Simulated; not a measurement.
# Band-structure calculation, with input and output: LiH

LiH (F-43m, 2 atoms in the cell), computed with DFT, PBE, plane waves, PAW, no spin polarisation.

The structure was built on a prototype by a generator. The geometry comes from this level: r2SCAN (a point of a series of strains). Figures and captions count atoms from 1; the log counts them from 0 in places.

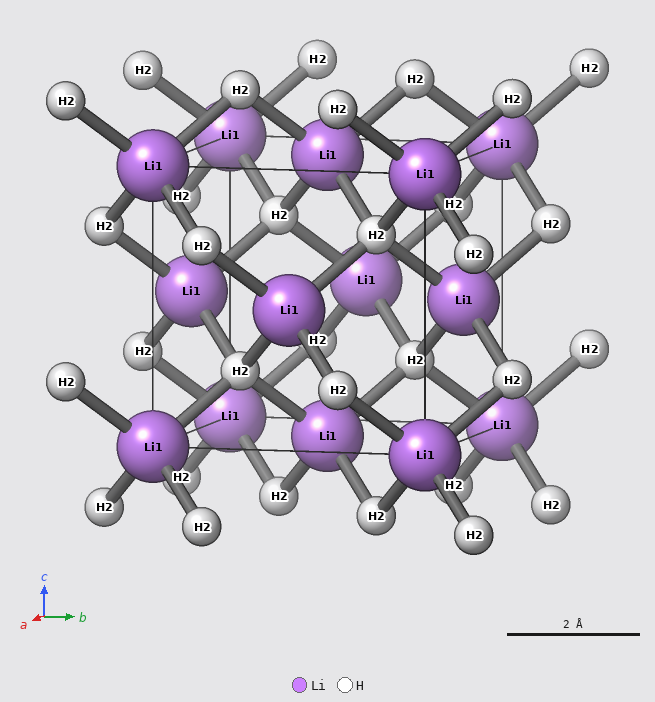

Figure 1. The input geometry (ball-and-stick view of the cell 4 times as large as that of the calculation, set on its symmetry axes, seen slightly off an axis; neighbours outside the cell are drawn fainter; atoms are numbered from 1 in the order of the input). An atom can appear more than once, as a periodic image.

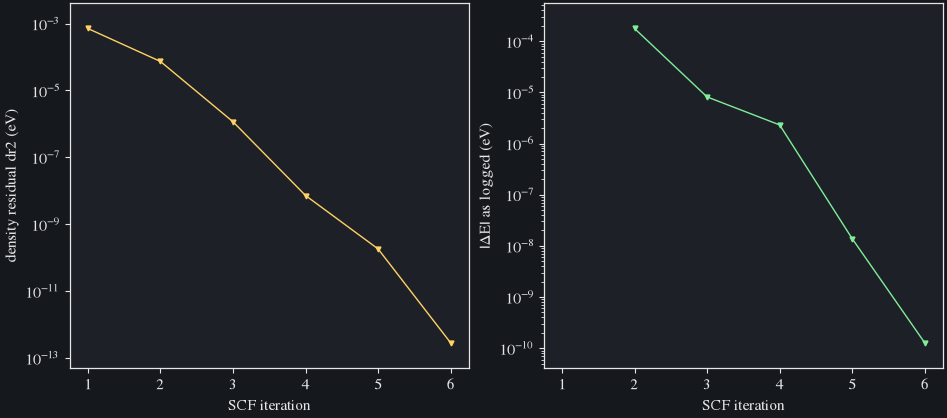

Figure 2. Convergence of the self-consistent field: density residual dr2 and size of the energy change against the SCF iteration. The residual falls at every step.

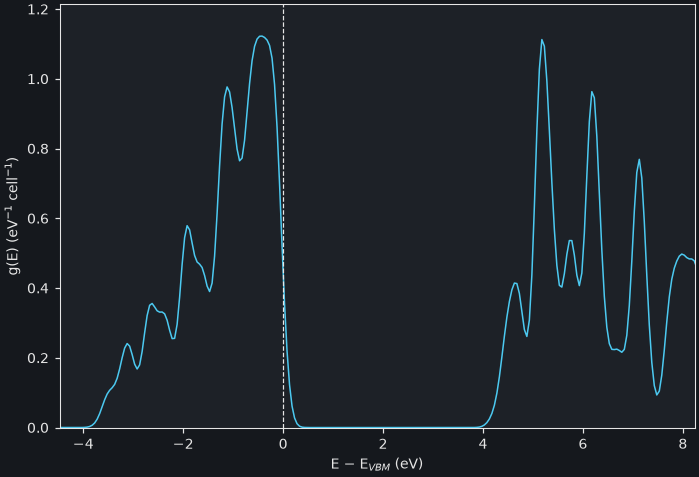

Figure 3. Density of states (the curve is built from the levels of the k mesh with Gaussians 0.3 eV wide, which also blur the band edges), with energies from the valence-band top. There is a gap of 4.23 eV on the k-point mesh. Small ripples come from the finite k-point mesh.

The input that produced these results follows, with the program's output.

**Input**
```yaml
crystal:
  lattice:
    - [0.0, 2.1451220099, 2.1451220099]
    - [2.1451220099, 0.0, 2.1451220099]
    - [2.1451220099, 2.1451220099, 0.0]
  atoms:
    - { symbol: Li, position: [0.0, 0.0, 0.0] }
    - { symbol: H, position: [0.25, 0.25, 0.25] }
kpoints:
  mp_grid: { grid: [10, 10, 10] }
  band_path:
    path:
      - [0.0, 0.0, 0.0]
      - [-0.5, -0.5, 0.0]
      - [-0.375, -0.375, 0.25]
      - [-0.375, 0.0, 0.375]
      - [0.0, 0.0, 0.5]
      - [-0.5, -0.25, 0.25]
      - [-0.15, -0.075, 0.425]
      - [0.25, -0.5, -0.25]
    npoints: 1
hamiltonian:
  xc: pbe
scf:
  occupations: { method: fermi_dirac, width: 0.02 }
  n_extra_bands: 4
output:
  forces: true
  stress: true
  eigenvalues: true
```

Command:
```bash
dft run input.yaml --threads 4 --pin off --max-ram 4608MiB --backend cpu --events-out ev --progress --plain --runs-dir out
```

**The program's output**
```
scf.n_extra_bands = 4 over 2 filled bands (N_el = 4.0): the run solves 6 bands
Engine: dft, aarch64-unknown-linux-gnu
Pseudopotentials: kind: paw
Pseudopotential: Li, paw, valence charge 3, recommended cutoff 420 eV (normal), Li.paw
Pseudopotential: H, paw, valence charge 1, recommended cutoff 420 eV (normal), H.paw
Functional definition: PBE
  parameter kappa = 0.804
  parameter beta = 0.06672455060314922
  exchange = pbe_x(kappa = kappa, mu = beta*pi^2/3)
  correlation = pbe_c(beta = beta)
Crystal: 2 atoms, lattice volume = 19.742 Å³
Basis set: ecut = 420 eV, 387 PW (Γ), exchange–correlation on 48×48×48 points (8 copies of the dense FFT grid, shifted against one another)
Bands: 6, of which v1, the nominal top of the filled ones, is band 2 counted from 1 (1 counted from 0)
Symmetry: 24 space group operations
Space group: F-43m (ITA 216), of the structure as read, at distance tolerance 2.7e-5 Å
k-points: 47 of 1000 (time reversal used)
Non-local potential: Li, projectors of the file, l = 0: 3, l = 1: 2, l = 2: 1
Non-local potential: H, projectors of the file, l = 0: 2, l = 1: 1
PAW form: soft (Blöchl's): semilocal exchange-correlation on the pseudo side does not see the compensation charge
PAW one-centre angular grid: Li, 110 points (default); XC on 64 Gauss nodes
PAW one-centre angular grid: H, 110 points (default); XC on 64 Gauss nodes
Initial density: superposition of atomic densities (neutral atoms: chi_scale 0, normalization atom), corrected by the library's trained network
Initial wavefunctions: pseudopotential atomic-orbital guess
Functional: x = pbe(κ = 0.804, μ = 0.2195149727645171), c = pbe(β = 0.06672455060314922)
SCF iter   1: F=—  HF=-221.296739 eV  |F-HF|=—  |Δ(HF+E_count)|=         —  Δρ=2.26e-3  dr2=7.13e-4  ethr=1.77e-3  ⟨swp⟩=5.1  Hψ=2278  notcnv=0
preconditioner: auto → none  [insulator: Δε(μ)=4.201 eV  Ē_g=12.844 eV  σ=0.020 eV  W_gap=1.00  n_scr=0 (ndim 8)  ℏωp=11.8 eV  f_vac=0.000  D(μ)=0.00/eV (n_scr^D=0)  ε∞_Penn≈1.8]
SCF iter   2: F=—  HF=-221.296562 eV  |F-HF|=—  |Δ(HF+E_count)|=   1.77e-4  Δρ=7.67e-4  dr2=7.38e-5  ethr=1.78e-5  ⟨swp⟩=1.5  Hψ=681  notcnv=0
SCF iter   3: F=—  HF=-221.296554 eV  |F-HF|=—  |Δ(HF+E_count)|=   8.14e-6  Δρ=9.32e-5  dr2=1.16e-6  ethr=1.84e-6  ⟨swp⟩=2.0  Hψ=329  notcnv=0
iter 4 did not close the SCF: its close was put off for the readings that it lacked (scf_convergence_deferred on its scf_iter line)
SCF iter   4: F=-221.296556 eV  HF=-221.296556 eV  |F-HF|=1.04e-8  |Δ(HF+E_count)|=   2.31e-6  Δρ=7.80e-6  dr2=7.22e-9  ethr=2.90e-8  ⟨swp⟩=2.0  Hψ=329  notcnv=0
iter 5 did not close the SCF: its close was put off for the readings that it lacked (scf_convergence_deferred on its scf_iter line)
SCF iter   5: F=-221.296556 eV  HF=-221.296556 eV  |F-HF|=1.63e-10  |Δ(HF+E_count)|=   1.38e-8  Δρ=1.05e-6  dr2=1.82e-10  ethr=1.81e-10  ⟨swp⟩=2.1  Hψ=333  notcnv=0
SCF iter   6: F=-221.296556 eV  HF=-221.296556 eV  |F-HF|=7.39e-13  |Δ(HF+E_count)|=  1.27e-10  Δρ=6.86e-8  dr2=2.83e-13  ethr=4.56e-12  ⟨swp⟩=1.0  Hψ=752  notcnv=0
SCF 1 converged in 6 iterations: F = -221.296556 eV  dr2 = 2.83e-13
  greatest PAW one-centre occupation: 1.000 electrons in one spin orbital (limit 2), on the Li atom at site 0 (counted from 0), in its partial waves of l = 0
NSCF: frozen V_eff on 8 k-points
SCF converged after 6 iterations
Free energy (F): -221.296556 eV
Harris-Foulkes:  -221.296556 eV  (|F-HF|=7.39e-13)
Internal energy: -221.296556 eV  (E = F + TS)
E sigma→0 (E₀):  -221.296556 eV
Fermi energy:    0.970389 eV
--- Per-component energies (eV) ---
  E_band       = -93.605392
  E_kinetic    = 35.804038
  E_local      = -139.099211  (includes V_loc(G=0)·N_el)
  E_nonlocal   = -31.688908
  E_hartree    = 40.273527
  E_xc         = -20.006188
  E_vxc        = -25.795028  (∫ρ·V_xc dr)
  E_paw        = -21.561374  (= ΣΔE_a)
  E_vpaw       = -13.372139  (= ΣTr[D̂ρ^β])
  E_aug_tail   = -0.001197  (compensation charges beyond the density's cutoff)
  E_ewald      = -85.017244
  E_smearing   = -0.000000  (= −TS)
  E_closure    = 0.000000  (closes the sum)
  Σ components = -221.296556   (vs F -221.296556, Δ=0.00e0)
--- Forces (eV/Å), atoms counted from 1 ---
  atom   1  Li    -0.00000000     0.00000000     0.00000000
  atom   2  H      0.00000000    -0.00000000    -0.00000000
  max |Σ_I F_I| component: 2.01e-16 eV/Å
--- Stress (GPa, compression-positive) ---
       -0.056349       0.000000       0.000000
        0.000000      -0.056349      -0.000000
        0.000000      -0.000000      -0.056349
  P = ⅓ Tr σ = -0.0563 GPa (-0.563 kbar)
--- Band table (eV; the first three rows and the last of 47) ---
  k-point 0: bands = ["-44.4604", "-4.8303", "11.9408", "16.1320", "16.1320", "16.1320"]
  k-point 1: bands = ["-44.4582", "-4.6731", "11.0031", "14.8806", "15.5788", "15.5788"]
  k-point 2: bands = ["-44.4525", "-4.2097", "8.5458", "14.5778", "14.7924", "14.7924"]
  k-point 46: bands = ["-44.4303", "-1.1576", "5.4210", "5.7721", "9.8340", "15.9061"]
```

**File bands.tsv**
```
# k_distance	band_0	band_1	band_2	band_3	band_4	band_5
# fermi_ev = 0.970389
# lock_threshold_ev = 1e-6
# [0, 0, 0] at k_distance = 0.000000
# [-0.5, -0.5, 0] at k_distance = 1.464529
# [-0.375, -0.375, 0.25] at k_distance = 1.982318
# [-0.375, 0, 0.375] at k_distance = 2.879155
# [0, 0, 0.5] at k_distance = 3.775992
# [-0.5, -0.25, 0.25] at k_distance = 4.811570
# [-0.15, -0.075, 0.425] at k_distance = 5.536475
# [0.25, -0.5, -0.25] at k_distance = 7.940711
# levels_relative_to = fermi_ev
# free_energy_ev = -221.296556
# largest_residual_norms_ev = 6.940e-5 1.439e-4 3.533e-4 3.230e-4 4.272e-4 7.494e-4
0.000000	-45.430749	-5.800711	10.970446	15.161636	15.161636	15.161636
1.464529	-45.400789	-2.442469	5.082823	7.862383	8.632812	8.632812
1.982318	-45.401362	-2.254843	3.510749	6.362315	9.575721	12.616782
2.879155	-45.401362	-2.254843	3.510749	6.362315	9.575721	12.616782
3.775992	-45.408053	-3.161280	2.105374	12.951021	12.951021	13.955752
4.811570	-45.400722	-2.090368	4.266268	4.774691	8.884682	15.952737
5.536475	-45.406543	-2.970519	2.289747	10.681701	11.607274	13.983068
7.940711	-45.400722	-2.090368	4.266268	4.774691	8.884682	15.952737
```

**Summary**

| quantity | value |
| --- | --- |
| outcome | converged |
| space group (tolerance 0.01 Å) | F-43m (216) |
| electrons treated | 4 |
| free energy | −221.2966 eV |
| Fermi energy | 0.970 eV |
| gap on the k-point mesh | 4.23 eV |
| pressure | −0.06 GPa |
| largest force (length of the vector) | under 0.001 eV/Å |
| hardware | 4 threads of Arm Neoverse V2, 24 GiB of memory available, shared host |
| peak memory | 0.2 GiB |

The PBE single point behind this (2 atoms in its input) took 0.31 s of wall time on 4 threads of Arm Neoverse V2. The machine was shared, and the program was a development build.
